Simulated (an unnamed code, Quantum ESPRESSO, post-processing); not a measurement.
# honeycomb GaN, layer by layer, part 5 of 7

Aim: screening, gap and ionisation potential of honeycomb GaN against the number of layers.

Quantum ESPRESSO 7.5; plane-wave DFT, PBE, PseudoDojo norm-conserving pseudopotentials; geometry by the unnamed code with PAW datasets.

So far. Step 7 (Band structure, 1 layer: no field): Along this path the valence top lies at K and the conduction bottom at Γ. Step 13 (Electrostatic potential, 2 layers): The slope in the vacuum is 0.100 eV/Å for an applied 0.10 V/Å, as it should be.

### Step 14. Bands along a path, 2 layers: no field

Contents of n2.f0.bands.in:

```
&control
  prefix = 'n2.f0.bands'
  outdir = './out'
  pseudo_dir = './pseudo'
  calculation = 'bands'
  tefield = .true.
  dipfield = .true.
/
&system
  ibrav = 0
  nat = 4
  ntyp = 2
  ecutwfc = 72
  ecutrho = 288
  occupations = 'smearing'
  smearing = 'fd'
  degauss = 0.004
  edir = 3
  emaxpos = 0.97
  eopreg = 0.04
  eamp = 0.0
  nbnd = 22
/
&electrons
  conv_thr = 1e-07
  mixing_beta = 0.4
  electron_maxstep = 120
  mixing_mode = 'local-TF'
/
ATOMIC_SPECIES
  N   14.0070  N.dojo-sr-pbe-0.4.1-standard.upf
  Ga  69.7230  Ga.dojo-sr-pbe-0.4.1-standard.upf
CELL_PARAMETERS angstrom
  3.26606311212094 -0.00000000000000 0.00000000000000
  -1.63303155606047 2.82849362546000 -0.00000000000000
  0.00000000000000 0.00000000000000 20.30000000000000
ATOMIC_POSITIONS crystal
  N   0.666666666667 0.333333333333 0.439693754988
  Ga  0.333333333333 0.666666666667 0.443279977552
  N   0.333333333333 0.666666666667 0.560306364985
  Ga  0.666666666667 0.333333333333 0.556719902475
K_POINTS crystal_b
4
  0.0000000000 0.0000000000 0.0000000000 12
  0.5000000000 0.0000000000 0.0000000000 12
  0.3333333333 0.3333333333 0.0000000000 12
  0.0000000000 0.0000000000 0.0000000000 1
```

Launch:

```console
> cp -r out/n2.f0.save out/n2.f0.bands.save
> cp out/n2.f0.xml out/n2.f0.bands.xml
> OMP_NUM_THREADS=1 mpirun -n 4 pw.x -nk 4 -in n2.f0.bands.in > n2.f0.bands.out
```

Output:

```text
[banner, memory and clock lines left out]
Program PWSCF v.7.5 starts

          URL

     Presently no symmetry can be used with electric field

     Atomic positions and unit cell read from directory:
     ./out/n2.f0.bands.save/

     G-vector sticks info

     bravais-lattice index     =            0
     lattice parameter (alat)  =       6.1720  a.u.
     unit-cell volume          =    1265.5299 (a.u.)^3
     number of atoms/cell      =            4
     number of atomic types    =            2
     number of electrons       =        36.00
     number of Kohn-Sham states=           22
     kinetic-energy cutoff     =      72.0000  Ry
     charge density cutoff     =     288.0000  Ry
     Exchange-correlation= PBE
                           (   1   4   3   4   0   0   0)

     celldm(1)=   6.171965  celldm(2)=   0.000000  celldm(3)=   0.000000
     celldm(4)=   0.000000  celldm(5)=   0.000000  celldm(6)=   0.000000

     crystal axes: (cart. coord. in units of alat)
               a(1) = (   1.000000  -0.000000   0.000000 )
               a(2) = (  -0.500000   0.866025  -0.000000 )
               a(3) = (   0.000000   0.000000   6.215434 )

     reciprocal axes: (cart. coord. in units 2 pi/alat)
               b(1) = (  1.000000  0.577350 -0.000000 )
               b(2) = (  0.000000  1.154701 -0.000000 )
               b(3) = (  0.000000  0.000000  0.160890 )

     PseudoPot. # 1 for N  read from file:
     ./pseudo/N.dojo-sr-pbe-0.4.1-standard.upf
     Pseudo is Norm-conserving + core correction, Zval =  5.0
     Generated using ONCVPSP code by D. R. Hamann
     Using radial grid of 1058 points,  4 beta functions with:
                l(1) =   0
                l(2) =   0
                l(3) =   1
                l(4) =   1

     PseudoPot. # 2 for Ga read from file:
     ./pseudo/Ga.dojo-sr-pbe-0.4.1-standard.upf
     Pseudo is Norm-conserving + core correction, Zval = 13.0
     Generated using ONCVPSP code by D. R. Hamann
     Using radial grid of 1902 points,  6 beta functions with:
                l(1) =   0
                l(2) =   0
                l(3) =   1
                l(4) =   1
                l(5) =   2
                l(6) =   2

     atomic species   valence    mass     pseudopotential
     N                 5.00    14.00700     N ( 1.00)
     Ga               13.00    69.72300     Ga( 1.00)

     No symmetry found

   Cartesian axes

     site n.     atom                  positions (alat units)
         1        N      tau(   1) = (   0.5000000   0.2886751   2.7328876  )
         2        Ga     tau(   2) = (  -0.0000000   0.5773503   2.7551775  )
         3        N      tau(   3) = (  -0.0000000   0.5773503   3.4825473  )
         4        Ga     tau(   4) = (   0.5000000   0.2886751   3.4602559  )

     number of k points=    37  Fermi-Dirac smearing, width (Ry)=  0.0040
                       cart. coord. in units 2pi/alat
        k(    1) = (   0.0000000   0.0000000   0.0000000), wk =   0.0540541
        k(    2) = (   0.0416667   0.0240563   0.0000000), wk =   0.0540541
        k(    3) = (   0.0833333   0.0481125   0.0000000), wk =   0.0540541
        k(    4) = (   0.1250000   0.0721688   0.0000000), wk =   0.0540541
        k(    5) = (   0.1666667   0.0962250   0.0000000), wk =   0.0540541
        k(    6) = (   0.2083333   0.1202813   0.0000000), wk =   0.0540541
        k(    7) = (   0.2500000   0.1443376   0.0000000), wk =   0.0540541
        k(    8) = (   0.2916667   0.1683938   0.0000000), wk =   0.0540541
        k(    9) = (   0.3333333   0.1924501   0.0000000), wk =   0.0540541
        k(   10) = (   0.3750000   0.2165064   0.0000000), wk =   0.0540541
        k(   11) = (   0.4166667   0.2405626   0.0000000), wk =   0.0540541
        k(   12) = (   0.4583333   0.2646189   0.0000000), wk =   0.0540541
        k(   13) = (   0.5000000   0.2886751   0.0000000), wk =   0.0540541
        k(   14) = (   0.4861111   0.3127314   0.0000000), wk =   0.0540541
        k(   15) = (   0.4722222   0.3367877   0.0000000), wk =   0.0540541
        k(   16) = (   0.4583333   0.3608439   0.0000000), wk =   0.0540541
        k(   17) = (   0.4444444   0.3849002   0.0000000), wk =   0.0540541
        k(   18) = (   0.4305556   0.4089564   0.0000000), wk =   0.0540541
        k(   19) = (   0.4166667   0.4330127   0.0000000), wk =   0.0540541
        k(   20) = (   0.4027778   0.4570690   0.0000000), wk =   0.0540541
        k(   21) = (   0.3888889   0.4811252   0.0000000), wk =   0.0540541
        k(   22) = (   0.3750000   0.5051815   0.0000000), wk =   0.0540541
        k(   23) = (   0.3611111   0.5292377   0.0000000), wk =   0.0540541
        k(   24) = (   0.3472222   0.5532940   0.0000000), wk =   0.0540541
        k(   25) = (   0.3333333   0.5773503   0.0000000), wk =   0.0540541
        k(   26) = (   0.3055556   0.5292377   0.0000000), wk =   0.0540541
        k(   27) = (   0.2777778   0.4811252   0.0000000), wk =   0.0540541
        k(   28) = (   0.2500000   0.4330127   0.0000000), wk =   0.0540541
        k(   29) = (   0.2222222   0.3849002   0.0000000), wk =   0.0540541
        k(   30) = (   0.1944444   0.3367877   0.0000000), wk =   0.0540541
        k(   31) = (   0.1666667   0.2886751   0.0000000), wk =   0.0540541
        k(   32) = (   0.1388889   0.2405626   0.0000000), wk =   0.0540541
        k(   33) = (   0.1111111   0.1924501   0.0000000), wk =   0.0540541
        k(   34) = (   0.0833333   0.1443376   0.0000000), wk =   0.0540541
        k(   35) = (   0.0555556   0.0962250   0.0000000), wk =   0.0540541
        k(   36) = (   0.0277778   0.0481125   0.0000000), wk =   0.0540541
        k(   37) = (   0.0000000   0.0000000   0.0000000), wk =   0.0540541

     Dense  grid:   104463 G-vectors     FFT dimensions: (  36,  36, 216)

     The potential is recalculated from file :
     ./out/n2.f0.bands.save/charge-density

     Adding external electric field

     Computed dipole along edir(3) :
        Dipole               -0.0000 Ry au,         -0.0000 Debye
        Dipole field         -0.0000 Ry au,

        Potential amp.        0.0000 Ry
        Total length         36.8270 bohr

     Starting wfcs are   26 randomized atomic wfcs

     Band Structure Calculation
     Davidson diagonalization with overlap

     ethr =  2.78E-10,  avg # of iterations = 36.1

     End of band structure calculation

          k = 0.0000 0.0000 0.0000 ( 13081 PWs)   bands (ev):

   -17.1009 -16.6799 -15.1863 -15.1863 -15.1754 -15.1754 -14.8836 -14.8836
   -14.7893 -14.7893 -14.6583 -13.5424  -5.7197  -2.6116  -2.4328  -2.4328
    -1.8528  -1.8528   0.5866   2.1749   3.3330   3.5825

          k = 0.0417 0.0241 0.0000 ( 13113 PWs)   bands (ev):

[...]
-16.5853 -16.4211 -15.0728 -15.0290 -15.0249 -15.0175 -14.9654 -14.9077
   -14.8913 -14.7844 -14.2395 -13.1598  -6.3931  -5.7433  -4.1879  -3.6693
    -2.8243  -1.6105   2.9635   3.1410   4.3206   5.1311

          k = 0.3333 0.1925 0.0000 ( 13024 PWs)   bands (ev):

   -16.5097 -16.3863 -15.0453 -15.0054 -14.9941 -14.9857 -14.9647 -14.9107
   -14.8947 -14.7839 -14.0731 -13.0699  -6.9409  -6.2223  -3.9547  -3.8698
    -2.9945  -1.5808   2.9147   3.3764   4.3570   5.3466

          k = 0.3750 0.2165 0.0000 ( 13046 PWs)   bands (ev):

   -16.4532 -16.3607 -15.0277 -15.0067 -14.9692 -14.9577 -14.9409 -14.9117
   -14.8914 -14.7835 -13.8738 -13.0003  -7.3983  -6.6828  -4.0357  -3.6753
    -3.1370  -1.5976   2.7973   3.5837   4.4315   5.3302

          k = 0.4167 0.2406 0.0000 ( 13058 PWs)   bands (ev):

   -16.4151 -16.3435 -15.0262 -15.0054 -14.9531 -14.9351 -14.9171 -14.9100
   -14.8845 -14.7833 -13.6604 -12.9707  -7.7367  -7.0680  -4.1597  -3.4043
    -3.2442  -1.6573   2.6828   3.7372   4.5358   5.1834

          k = 0.4583 0.2646 0.0000 ( 13066 PWs)   bands (ev):

   -16.3934 -16.3340 -15.0304 -15.0026 -14.9459 -14.9192 -14.9077 -14.8996
   -14.8798 -14.7831 -13.4710 -12.9890  -7.9383  -7.3308  -4.2362  -3.3107
    -3.1946  -1.7321   2.6034   3.8357   4.6629   5.0002

          k = 0.5000 0.2887 0.0000 ( 13038 PWs)   bands (ev):

   -16.3864 -16.3309 -15.0321 -15.0017 -14.9439 -14.9123 -14.9077 -14.8923
   -14.8791 -14.7830 -13.3830 -13.0152  -8.0035  -7.4258  -4.2621  -3.3332
    -3.1121  -1.7685   2.5753   3.8704   4.7975   4.8414

          k = 0.4861 0.3127 0.0000 ( 13040 PWs)   bands (ev):

   -16.3849 -16.3300 -15.0318 -15.0023 -14.9442 -14.9139 -14.9097 -14.8907
   -14.8785 -14.7834 -13.3780 -13.0109  -7.9970  -7.4214  -4.3044  -3.3772
    -3.0938  -1.7654   2.6121   3.9086   4.8207   4.8444

          k = 0.4722 0.3368 0.0000 ( 13052 PWs)   bands (ev):

   -16.3806 -16.3275 -15.0308 -15.0036 -14.9450 -14.9174 -14.9151 -14.8870
   -14.8774 -14.7847 -13.3635 -12.9986  -7.9776  -7.4085  -4.4260  -3.4904
    -3.0544  -1.7579   2.7175   4.0189   4.8537   4.8908

          k = 0.4583 0.3608 0.0000 ( 13054 PWs)   bands (ev):

   -16.3738 -16.3235 -15.0292 -15.0056 -14.9463 -14.9226 -14.9213 -14.8829
   -14.8766 -14.7867 -13.3397 -12.9792  -7.9452  -7.3875  -4.6130  -3.6526
    -3.0056  -1.7504   2.8787   4.1897   4.8710   5.0090

          k = 0.4444 0.3849 0.0000 ( 13054 PWs)   bands (ev):

   -16.3649 -16.3184 -15.0270 -15.0078 -14.9477 -14.9312 -14.9246 -14.8795
   -14.8766 -14.7894 -13.3073 -12.9542  -7.8999  -7.3597  -4.8476  -3.8510
    -2.9481  -1.7476   3.0779   4.3997   4.9023   5.1757

          k = 0.4306 0.4090 0.0000 ( 13032 PWs)   bands (ev):

   -16.3544 -16.3126 -15.0244 -15.0098 -14.9492 -14.9399 -14.9268 -14.8776
   -14.8769 -14.7925 -13.2671 -12.9258  -7.8420  -7.3267  -5.1117  -4.0730
    -2.8809  -1.7530   3.2969   4.6061   4.9735   5.3882

          k = 0.4167 0.4330 0.0000 ( 13042 PWs)   bands (ev):

   -16.3431 -16.3065 -15.0216 -15.0112 -14.9521 -14.9467 -14.9279 -14.8797
   -14.8757 -14.7958 -13.2205 -12.8967  -7.7719  -7.2911  -5.3891  -4.3052
    -2.8037  -1.7694   3.5207   4.7332   5.1415   5.6369

          k = 0.4028 0.4571 0.0000 ( 13028 PWs)   bands (ev):

   -16.3316 -16.3007 -15.0185 -15.0119 -14.9588 -14.9482 -14.9275 -14.8827
   -14.8759 -14.7989 -13.1686 -12.8699  -7.6904  -7.2563  -5.6653  -4.5339
    -2.7165  -1.7983   3.7395   4.7767   5.3921   5.9014

          k = 0.3889 0.4811 0.0000 ( 13044 PWs)   bands (ev):

   -16.3206 -16.2957 -15.0154 -15.0119 -14.9659 -14.9473 -14.9257 -14.8864
   -14.8778 -14.8018 -13.1131 -12.8488  -7.5991  -7.2271  -5.9271  -4.7453
    -2.6204  -1.8413   3.9477   4.7814   5.6619   6.1469

          k = 0.3750 0.5052 0.0000 ( 13048 PWs)   bands (ev):

   -16.3107 -16.2919 -15.0126 -15.0112 -14.9719 -14.9450 -14.9220 -14.8908
   -14.8812 -14.8042 -13.0556 -12.8371  -7.5012  -7.2089  -6.1613  -4.9257
    -2.5163  -1.8996   4.1415   4.7624   5.9169   6.3241

          k = 0.3611 0.5292 0.0000 ( 13060 PWs)   bands (ev):

   -16.3024 -16.2897 -15.0103 -15.0103 -14.9766 -14.9417 -14.9167 -14.8952
   -14.8864 -14.8061 -12.9981 -12.8383  -7.4032  -7.2072  -6.3531  -5.0626
    -2.4060  -1.9742   4.3163   4.7221   6.1357   6.3698

          k = 0.3472 0.5533 0.0000 ( 13054 PWs)   bands (ev):

   -16.2959 -16.2895 -15.0094 -15.0090 -14.9795 -14.9385 -14.9098 -14.8988
   -14.8931 -14.8071 -12.9429 -12.8559  -7.3169  -7.2245  -6.4833  -5.1467
    -2.2913  -2.0657   4.4647   4.6604   6.3014   6.3104

          k = 0.3333 0.5774 0.0000 ( 13050 PWs)   bands (ev):

   -16.2916 -16.2916 -15.0088 -15.0088 -14.9805 -14.9370 -14.9034 -14.8998
   -14.8998 -14.8075 -12.8927 -12.8926  -7.2588  -7.2588  -6.5301  -5.1745
    -2.1744  -2.1743   4.5776   4.5777   6.2824   6.4034

          k = 0.3056 0.5292 0.0000 ( 13058 PWs)   bands (ev):

   -16.3032 -16.2897 -15.0115 -15.0084 -14.9782 -14.9428 -14.9216 -14.8917
   -14.8863 -14.8061 -13.0284 -12.8176  -7.3424  -7.2182  -6.3689  -5.0761
    -2.4412  -1.9444   4.3598   4.6812   6.1863   6.4142

          k = 0.2778 0.4811 0.0000 ( 13070 PWs)   bands (ev):

   -16.3261 -16.2969 -15.0170 -15.0090 -14.9770 -14.9508 -14.9444 -14.8784
   -14.8783 -14.8023 -13.2411 -12.7923  -7.3682  -7.1306  -6.0144  -4.8250
    -2.7645  -1.7394   4.1054   4.6638   5.8532   6.3364

          k = 0.2500 0.4330 0.0000 ( 13066 PWs)   bands (ev):

   -16.3626 -16.3130 -15.0283 -15.0125 -14.9788 -14.9660 -14.9516 -14.8833
   -14.8688 -14.7975 -13.5040 -12.8258  -7.2662  -6.9104  -5.5771  -4.4793
    -3.1244  -1.5840   3.8593   4.5638   5.4585   6.1701

          k = 0.2222 0.3849 0.0000 ( 13060 PWs)   bands (ev):

   -16.4160 -16.3384 -15.0486 -15.0261 -14.9781 -14.9752 -14.9518 -14.9021
   -14.8667 -14.7933 -13.7800 -12.9109  -7.0101  -6.5617  -5.1007  -4.0798
    -3.4923  -1.4980   3.6517   4.3023   5.1785   5.9398

          k = 0.1944 0.3368 0.0000 ( 13048 PWs)   bands (ev):

   -16.4895 -16.3736 -15.0742 -15.0508 -14.9830 -14.9715 -14.9546 -14.9294
   -14.8696 -14.7904 -14.0327 -13.0274  -6.6074  -6.1175  -4.6269  -3.8200
    -3.6568  -1.4885   3.4856   3.8519   5.0845   5.6148

          k = 0.1667 0.2887 0.0000 ( 13031 PWs)   bands (ev):

   -16.5845 -16.4188 -15.1012 -15.0789 -15.0061 -14.9956 -14.9421 -14.9420
   -14.8709 -14.7886 -14.2375 -13.1524  -6.0833  -5.6407  -4.3279  -3.9030
    -3.2364  -1.5470   3.3277   3.3409   4.9905   5.1890

          k = 0.1389 0.2406 0.0000 ( 13063 PWs)   bands (ev):

   -16.6970 -16.4727 -15.1271 -15.1063 -15.0502 -15.0386 -14.9345 -14.9237
   -14.8666 -14.7877 -14.3871 -13.2690  -5.4696  -5.3050  -4.2590  -3.5464
    -2.8428  -1.6535   2.7904   3.1892   4.6758   4.7189

          k = 0.1111 0.1925 0.0000 ( 13111 PWs)   bands (ev):

   -16.8167 -16.5314 -15.1494 -15.1305 -15.0959 -15.0853 -14.9212 -14.9067
   -14.8556 -14.7875 -14.4904 -13.3677  -5.3072  -4.8014  -3.8561  -3.1544
    -2.4976  -1.7854   2.2545   3.0080   4.2591   4.3098

          k = 0.0833 0.1443 0.0000 ( 13119 PWs)   bands (ev):

   -16.9294 -16.5886 -15.1666 -15.1501 -15.1347 -15.1250 -14.9071 -14.8949
   -14.8379 -14.7878 -14.5620 -13.4446  -5.4538  -4.1197  -3.2606  -2.8196
    -2.2198  -1.9248   1.7226   2.7826   3.8553   4.0005

          k = 0.0556 0.0962 0.0000 ( 13095 PWs)   bands (ev):

   -17.0209 -16.6366 -15.1781 -15.1644 -15.1632 -15.1533 -14.8949 -14.8882
   -14.8164 -14.7884 -14.6125 -13.4991  -5.5945  -3.4761  -2.7099  -2.5071
    -2.0912  -1.9987   1.2089   2.5167   3.5572   3.7709

          k = 0.0278 0.0481 0.0000 ( 13117 PWs)   bands (ev):

   -17.0803 -16.6686 -15.1844 -15.1806 -15.1728 -15.1700 -14.8868 -14.8849
   -14.7975 -14.7891 -14.6458 -13.5316  -5.6876  -2.9345  -2.4883  -2.2518
    -2.0662  -1.8907   0.7759   2.2756   3.3868   3.6299

          k = 0.0000 0.0000 0.0000 ( 13081 PWs)   bands (ev):

   -17.1009 -16.6799 -15.1863 -15.1863 -15.1754 -15.1754 -14.8836 -14.8836
   -14.7893 -14.7893 -14.6583 -13.5424  -5.7197  -2.6116  -2.4328  -2.4328
    -1.8528  -1.8528   0.5866   2.1749   3.3330   3.5825

     XML data file, pseudopotentials, collected wavefunctions

```

Numbers from this step:

- dipole along the normal: 0 e·Å
- valence top, on the run's zero: -1.488 eV
- conduction bottom, on the run's zero: 0.5866 eV
- gap by band count: 2.075 eV

Band numbers count within the set of bands kept for display. Electronic bands along the path, in eV, zero at the highest filled level of the SCF mesh; v1 is the highest filled band, c1 the lowest empty one:

| point | v4 | v3 | v2 | v1 | c1 | c2 | c3 | c4 |
| --- | --- | --- | --- | --- | --- | --- | --- | --- |
| Γ | -0.94 | -0.94 | -0.36 | -0.36 | 2.08 | 3.67 | 4.83 | 5.08 |
| M | -2.77 | -1.84 | -1.62 | -0.28 | 4.07 | 5.36 | 6.29 | 6.33 |
| K | -5.04 | -3.68 | -0.68 | -0.68 | 6.07 | 6.07 | 7.78 | 7.90 |
| Γ | -0.94 | -0.94 | -0.36 | -0.36 | 2.08 | 3.67 | 4.83 | 5.08 |

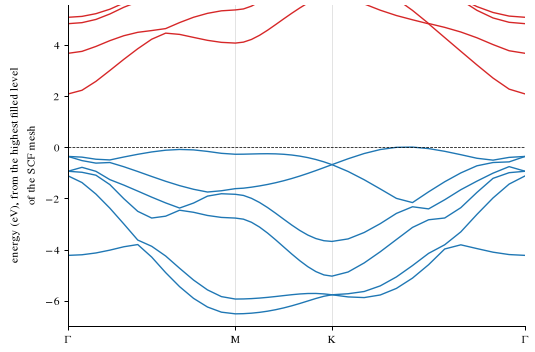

Electronic bands along the path; lines of filled and empty bands in two colours.

Along this path the valence top lies between K and Γ and the conduction bottom at Γ.

### Step 15. Polarisability from the dipole between 0 and 0.1 V/A, 2 layers

Numbers from this step:

| Quantity | Value |
| --- | --- |
| change of slope in the vacuum | 0.09999 eV/Å |
| polarisability a cell | 3.376 Å³ |
| sheet polarisability 4πα/A | 4.592 Å |

Change of the potential energy, second field less first against z:

| z (Å) | change of the potential energy, second field less first (eV) |
| --- | --- |
| 0 | -0.392 |
| 1 | -0.684 |
| 2 | -0.584 |
| 3 | -0.484 |
| 4 | -0.384 |
| 5 | -0.285 |
| 6 | -0.185 |
| 7 | -0.0922 |
| 8 | -0.0282 |
| 9 | -0.0136 |
| 10 | -0.00289 |
| 11 | 0.0113 |
| 12 | 0.0209 |
| 13 | 0.0689 |
| 14 | 0.158 |
| 15 | 0.256 |
| 16 | 0.356 |
| 17 | 0.456 |
| 18 | 0.556 |
| 19 | 0.656 |
| 20 | 0.159 |

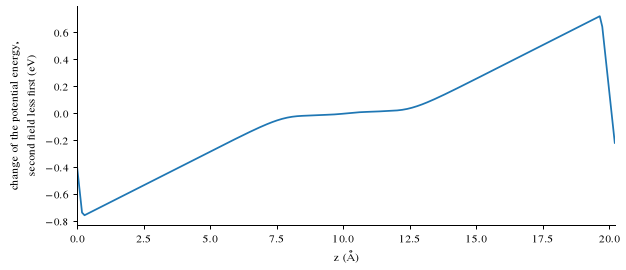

Change of the potential energy, second field less first, plotted against z.

(Part 5 of 7 ends here.)

[Logs are printed without paths, hosts, clocks, repeated set-up lines and the standing remarks that a program may print on its own settings, such as how far it seeks lower states.]

[Hosts, paths, dates, database ids (printed as entryN), source tags and the programs' standing remarks are cut or masked in the printed files.]

[Maps of the electrostatic potential energy from the unnamed code leave out the sawtooth potential of an applied field or a dipole correction, so their vacuum need not be flat; planar profiles and work functions include it.]
